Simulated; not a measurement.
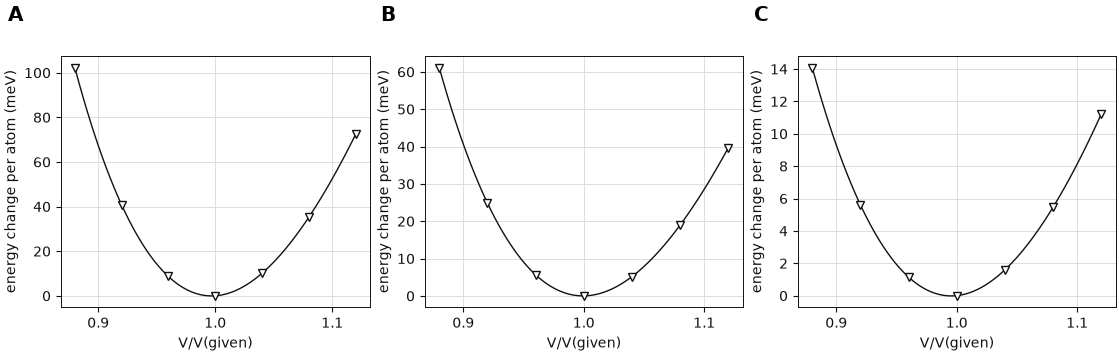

Each panel shows the energy change per atom against V/V(given) for one of these solids: Bi, P6_3/mmc (No. 194), 29.4 Å³/atom; Cl, Cmce (No. 64), 22.4 Å³/atom; Rb, P6_3/mmc (No. 194), 78.1 Å³/atom.

How it was computed, with an electronic-structure code: plane-wave DFT, scalar-relativistic PAW made under PBE with cores redone for the functional, no dispersion; the given relaxed cell is scaled uniformly, energy at zero smearing counts from the unscaled cell, pressure at the given Fermi-Dirac smearing is positive in compression. Level: LDA, no spin polarisation.

### Which panel belongs to which solid?

A is Bi (energy change per atom from 0 meV to 102 meV, V0 29.29 Å³/atom, B0 64.6 GPa); B is Cl (energy change per atom from 0.00 meV to 61.15 meV, V0 22.39 Å³/atom, B0 48.3 GPa); C is Rb (energy change per atom from 0.00 meV to 14.09 meV, V0 77.75 Å³/atom, B0 3.56 GPa).

For Cl, limits of the calculation: bonds stretch with the cell, so the curve is stiffer than the relaxed crystal.

Cost: 21 timed runs behind this (inputs of 2 to 4 atoms) needed 1.6 to 3.9 s of wall time each (median 2.2 s), on 2 threads of Arm Neoverse V2 (where recorded). Some hosts were shared, and the program was a development build.
